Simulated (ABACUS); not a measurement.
**TiP: single-point calculation (part 1 of 2)**

TiP (2 atoms in the cell), computed with Kohn-Sham DFT of a periodic cell, PBE, PseudoDojo NC SR 0.4.1 PBE standard, no spin polarisation (ABACUS 3.10.1).

The structure was built on a prototype by a generator; it need not be a known phase.

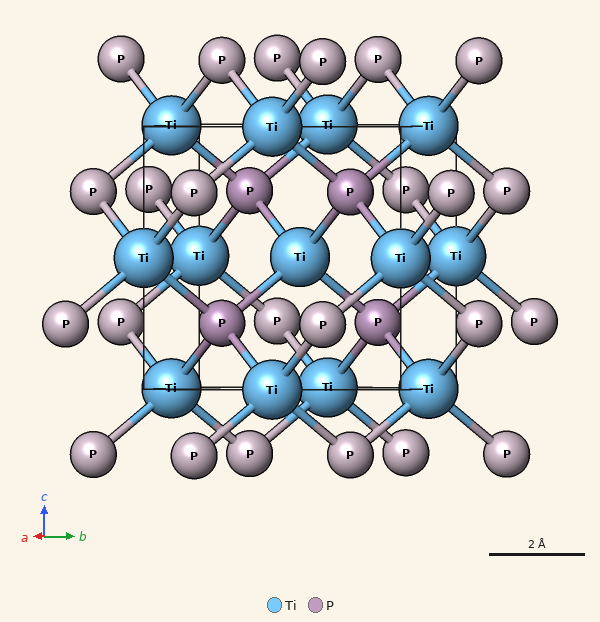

Figure 1. The input geometry (ball-and-stick view of the cell 4 times as large as that of the calculation, set on its symmetry axes, seen at an oblique angle; neighbours outside the cell are drawn fainter). An atom can appear more than once, as a periodic image. Near neighbours in the periodic cell (some may lie outside the picture): Ti has 4 P at 2.40 Å; P has 4 Ti at 2.40 Å.

Key numbers:

| quantity | value |
| --- | --- |
| outcome | converged |
| space group (tolerance 0.01 Å) | F-43m (216) |
| electrons treated | 17 |
| free energy | −1804.6249 eV |
| Fermi energy | 8.019 eV |
| gap on the k-point mesh | none (metallic) |
| pressure | 0.00 GPa |
| largest force (length of the vector) | under 0.001 eV/Å |
| hardware | 4 threads of Intel Xeon (Sapphire Rapids), 16 GiB of memory available, shared host |

Input file:
```
INPUT_PARAMETERS
suffix              TiP
calculation         scf
basis_type          pw
pseudo_dir          ./
symmetry            1
dft_functional      pbe
ecutwfc             84
pseudo_rcut         7
nspin               1
nbands              13
ks_solver           dav
smearing_method     fd
smearing_sigma      0.00367493
scf_thr             1e-08
scf_nmax            100
mixing_type         broyden
mixing_beta         0.7
cal_force           1
cal_stress          1
kpar                4
```

File STRU:
```
ATOMIC_SPECIES
Ti 47.8670 Ti.upf
P 30.9738 P.upf

LATTICE_CONSTANT
1.8897261246

LATTICE_VECTORS
0.0000000000 2.7753000000 2.7753000000
2.7753000000 0.0000000000 2.7753000000
2.7753000000 2.7753000000 0.0000000000

ATOMIC_POSITIONS
Direct

Ti
0.0
1
0.5000000000 0.5000000000 0.5000000000 1 1 1

P
0.0
1
0.2500000000 0.2500000000 0.2500000000 1 1 1
```

File KPT:
```
K_POINTS
0
Gamma
8 8 8 0 0 0
```

Run as:
```bash
OMP_NUM_THREADS=1 mpirun -np 4 abacus > log
```

Log:
```
ABACUS v3.10.1

               Atomic-orbital Based Ab-initio Computation at UStc

 ------------------------------------------------------------------------------------

 READING GENERAL INFORMATION
                           global_out_dir = OUT.TiP/
                           global_in_card = INPUT
                               pseudo_dir = ./
                              orbital_dir =
                                    DSIZE = 4
                                    GSIZE = 1

 READING UNITCELL INFORMATION
                                    ntype = 2
                  lattice constant (Bohr) = 1.88973
              lattice constant (Angstrom) = 1

 READING ATOM TYPE 1
                               atom label = Ti
                      L=0, number of zeta = 1
                      L=1, number of zeta = 1
                      L=2, number of zeta = 1
             number of atom for this type = 1

 READING ATOM TYPE 2
                               atom label = P
                      L=0, number of zeta = 1
                      L=1, number of zeta = 1
                      L=2, number of zeta = 1
             number of atom for this type = 1

                        TOTAL ATOM NUMBER = 2
DIRECT COORDINATES
    atom                   x                   y                   z     mag                  vx                  vy                  vz
taud_Ti1            0.5000000000        0.5000000000        0.5000000000  0.0000        0.0000000000        0.0000000000        0.0000000000
taud_P1            0.2500000000        0.2500000000        0.2500000000  0.0000        0.0000000000        0.0000000000        0.0000000000

                          Volume (Bohr^3) = 288.507
                             Volume (A^3) = 42.7523

 Lattice vectors: (Cartesian coordinate: in unit of a_0)
                   +0             +2.7753             +2.7753
              +2.7753                  +0             +2.7753
              +2.7753             +2.7753                  +0
 Reciprocal vectors: (Cartesian coordinate: in unit of 2 pi/a_0)
            -0.180161           +0.180161           +0.180161
            +0.180161           -0.180161           +0.180161
            +0.180161           +0.180161           -0.180161
 The esolver type has been set to : ksdft_pw

                PAO radial cut off (Bohr) = 7

 Read in pseudopotential file is Ti.upf
                     pseudopotential type = NC
          exchange-correlation functional = PBE
                 nonlocal core correction = 1
                        valence electrons = 12
                                     lmax = 2
                           number of zeta = 4
                     number of projectors = 6
                           L of projector = 0
                           L of projector = 0
                           L of projector = 1
                           L of projector = 1
                           L of projector = 2
                           L of projector = 2
                PAO radial cut off (Bohr) = 7

 Read in pseudopotential file is P.upf
                     pseudopotential type = NC
          exchange-correlation functional = PBE
                 nonlocal core correction = 1
                        valence electrons = 5
                                     lmax = 2
                           number of zeta = 2
                     number of projectors = 6
                           L of projector = 0
                           L of projector = 0
                           L of projector = 1
                           L of projector = 1
                           L of projector = 2
                           L of projector = 2
     initial pseudo atomic orbital number = 14

 SETUP THE ELECTRONS NUMBER
            electron number of element Ti = 12
      total electron number of element Ti = 12
             electron number of element P = 5
       total electron number of element P = 5
            AUTOSET number of electrons:  = 17
                           occupied bands = 9
                                   NBANDS = 13
                                   NLOCAL = 18

%%%%%%%%%%%%%%%%%%%%%%%%%%%%%%%%%%%%%%%%%%%%%%%%%%%%%%%%%%%%%%%%%%%%%%%%%%%%%%%%%%%%%%%%%%%%%%%%%%%%%%%%%%
 Warning: the number of valence electrons in pseudopotential > 4 for Ti: [Ar] 3d2 4s2
 Pseudopotentials with additional electrons can yield (more) accurate outcomes, but may be less efficient.
 If you're confident that your chosen pseudopotential is appropriate, you can safely ignore this warning.
%%%%%%%%%%%%%%%%%%%%%%%%%%%%%%%%%%%%%%%%%%%%%%%%%%%%%%%%%%%%%%%%%%%%%%%%%%%%%%%%%%%%%%%%%%%%%%%%%%%%%%%%%%

 SETUP THE PLANE WAVE BASIS
 energy cutoff for charge/potential (unit:Ry) = 336
            fft grid for charge/potential = [ 45, 45, 45 ]
                        fft grid division = [ 1, 1, 1 ]
        big fft grid for charge/potential = [ 45, 45, 45 ]
                                     nbxx = 91125
                                     nrxx = 91125

 SETUP PLANE WAVES FOR CHARGE/POTENTIAL
                    number of plane waves = 30155
                         number of sticks = 1285

 PARALLEL PW FOR CHARGE/POTENTIAL
     PROC   COLUMNS(POT)             PW
        1           1285          30155
 --------------- sum -------------------
        1           1285          30155
                            number of |g| = 315
                                  max |g| = 30.3806
                                  min |g| = 0

----------- Double Check Mixing Parameters Begin ------------
mixing_type: broyden
mixing_beta: 0.7
mixing_gg0: 1
mixing_gg0_min: 0.1
mixing_ndim: 8
----------- Double Check Mixing Parameters End ------------

 LATTICE VECTORS: (CARTESIAN COORDINATE: IN UNIT OF A0)
                   +0             +2.7753             +2.7753
              +2.7753                  +0             +2.7753
              +2.7753             +2.7753                  +0
                       right hand lattice = 1
                                   NORM_A = 3.92487
                                   NORM_B = 3.92487
                                   NORM_C = 3.92487
                           ALPHA (DEGREE) = 60
                           BETA  (DEGREE) = 60
                           GAMMA (DEGREE) = 60

 The lattice vectors have been changed (STRU_SIMPLE.cif)

(for optimal symmetric configuration:)
                             BRAVAIS TYPE = 3
                     BRAVAIS LATTICE NAME = 03. Cubic F (face-centered)
                                    ibrav = 3
                                    IBRAV = 3
                                  BRAVAIS = FACE CENTERED CUBIC
                       LATTICE CONSTANT A = 5.5506
Original cell was already a primitive cell.
                        ROTATION MATRICES = 48
              PURE POINT GROUP OPERATIONS = 24
                   SPACE GROUP OPERATIONS = 24
                                       C2 = 3
                                       C3 = 8
                                       C4 = 0
                                       C6 = 0
                                       S1 = 6
                                       S3 = 0
                                       S4 = 6
                                       S6 = 0
                              POINT GROUP = T_d
                                       C2 = 3
                                       C3 = 8
                                       C4 = 0
                                       C6 = 0
                                       S1 = 6
                                       S3 = 0
                                       S4 = 6
                                       S6 = 0
               POINT GROUP IN SPACE GROUP = T_d

 SETUP K-POINTS
                                    nspin = 1
                   Input type of k points = Monkhorst-Pack(Gamma)
                                   nkstot = 512
                       right hand lattice = 1
(for reciprocal lattice: )
                             BRAVAIS TYPE = 2
                     BRAVAIS LATTICE NAME = 02. Cubic I (body-centered)
                                    ibrav = 2
                       right hand lattice = 1
(for k-lattice: )
                             BRAVAIS TYPE = 2
                     BRAVAIS LATTICE NAME = 02. Cubic I (body-centered)
                                    ibrav = 2
                       right hand lattice = 1
                        ROTATION MATRICES = 48
                               nkstot_ibz = 29
K-POINTS REDUCTION ACCORDING TO SYMMETRY
     IBZ    DIRECT_X    DIRECT_Y    DIRECT_Z  WEIGHT  ibz2bz
       1  0.00000000  0.00000000  0.00000000  0.0020       0
       2  0.12500000  0.12500000  0.12500000  0.0156       1
       3  0.25000000  0.25000000  0.25000000  0.0156       2
       4  0.37500000  0.37500000  0.37500000  0.0156       3
       5  0.50000000  0.50000000  0.50000000  0.0078       4
       6  0.12500000  0.12500000  0.00000000  0.0117       9
       7  0.25000000  0.25000000  0.12500000  0.0469      10
       8  0.37500000  0.37500000  0.25000000  0.0469      11
       9  0.50000000  0.50000000  0.37500000  0.0469      12
      10  0.50000000  0.37500000  0.37500000  0.0469      13
      11  0.37500000  0.25000000  0.25000000  0.0469      14
      12  0.12500000  0.12500000  0.25000000  0.0234      15
      13  0.25000000  0.25000000  0.00000000  0.0117      18
      14  0.37500000  0.37500000  0.12500000  0.0469      19
      15  0.50000000  0.50000000  0.25000000  0.0469      20
      16 -0.37500000  0.37500000  0.37500000  0.0469      21
      17  0.50000000  0.25000000  0.25000000  0.0234      22
      18  0.37500000  0.37500000  0.00000000  0.0117      27
      19  0.50000000  0.50000000  0.12500000  0.0469      28
      20 -0.25000000  0.37500000  0.37500000  0.0234      29
      21  0.50000000  0.50000000  0.00000000  0.0059      36
      22  0.37500000  0.25000000  0.12500000  0.0469      83
      23  0.50000000  0.37500000  0.25000000  0.0938      84
      24  0.50000000  0.37500000 -0.37500000  0.0469      85
      25  0.50000000  0.37500000  0.12500000  0.0469      92
      26  0.50000000  0.37500000 -0.25000000  0.0938      93
      27 -0.37500000  0.37500000  0.25000000  0.0469      94
      28 -0.12500000  0.50000000  0.37500000  0.0234     101
      29  0.50000000  0.25000000 -0.25000000  0.0117     166

                               nkstot now = 29
[... K-POINTS DIRECT COORDINATES: 29 rows ...]

           k-point number in this process = 8
       minimum distributed K point number = 7
[... stars of the k points ...]

[... K-POINTS CARTESIAN COORDINATES: 8 rows ...]

[... K-POINTS DIRECT COORDINATES: 8 rows ...]

 SETUP PLANE WAVES FOR WAVE FUNCTIONS
     energy cutoff for wavefunc (unit:Ry) = 84
              fft grid for wave functions = [ 45, 45, 45 ]
                    number of plane waves = 4477
                         number of sticks = 361

 PARALLEL PW FOR WAVE FUNCTIONS
     PROC   COLUMNS(POT)             PW
        1            361           4477
 --------------- sum -------------------
        1            361           4477

 SETUP NONLOCAL PSEUDOPOTENTIALS IN PLANE WAVE BASIS
 Ti non-local projectors:
 projector 1 L=0
 projector 2 L=0
 projector 3 L=1
 projector 4 L=1
 projector 5 L=2
 projector 6 L=2
 P non-local projectors:
 projector 1 L=0
 projector 2 L=0
 projector 3 L=1
 projector 4 L=1
 projector 5 L=2
 projector 6 L=2
      TOTAL NUMBER OF NONLOCAL PROJECTORS = 36

 Init Non-Local PseudoPotential table :
 Init Non-Local-Pseudopotential done.

                                     npwx = 3758

 Make real space PAO into reciprocal space.
       max mesh points in Pseudopotential = 701
     dq(describe PAO in reciprocal space) = 0.01
                                    max q = 1104

 number of pseudo atomic orbitals for Ti is 4
WARNING: norm of atomic wavefunction # 3 of atomic type Ti is 0.999499, renormalized
WARNING: norm of atomic wavefunction # 4 of atomic type Ti is 0.990412, renormalized

 number of pseudo atomic orbitals for P is 2
WARNING: norm of atomic wavefunction # 1 of atomic type P is 0.999978, renormalized
WARNING: norm of atomic wavefunction # 2 of atomic type P is 0.998948, renormalized

 -------------------------------------------
 SELF-CONSISTENT
```
